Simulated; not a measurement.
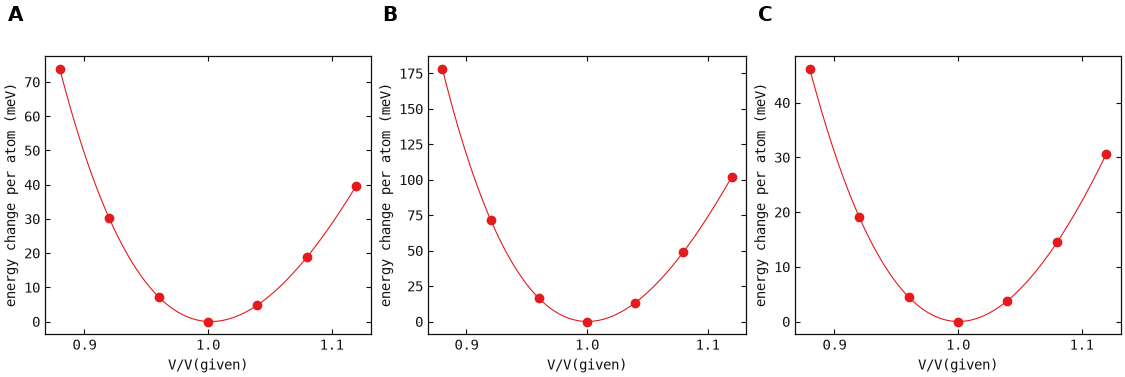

Each panel shows the energy change per atom against V/V(given) for one of these solids: Au, P6_3/mmc (No. 194), 17.0 Å³/atom; Cd, P6_3/mmc (No. 194), 20.9 Å³/atom; Mg, Im-3m (No. 229), 22.5 Å³/atom.

Calculation: plane-wave DFT, scalar-relativistic PAW made under PBE with cores redone for the functional, no dispersion; the given relaxed cell is scaled uniformly, energy at zero smearing counts from the unscaled cell, pressure at the given Fermi-Dirac smearing is positive in compression. Level: PBEsol, no spin polarisation.

**Match the panels to the solids.**

A is Cd (energy change per atom from 0.00 meV to 73.86 meV, V0 20.91 Å³/atom, B0 56.7 GPa); B is Au (energy change per atom from 0 meV to 178 meV, V0 17.02 Å³/atom, B0 173 GPa); C is Mg (energy change per atom from 0.00 meV to 46.18 meV, V0 22.48 Å³/atom, B0 36.8 GPa).

Run times: 21 timed runs behind this (PBEsol equation of state) took 0.4 to 5.9 s of wall time each (median 4.2 s), on 2 threads of various Arm Neoverse and Intel Xeon processors. The hosts were shared, so the times are rough. The program was a development build.
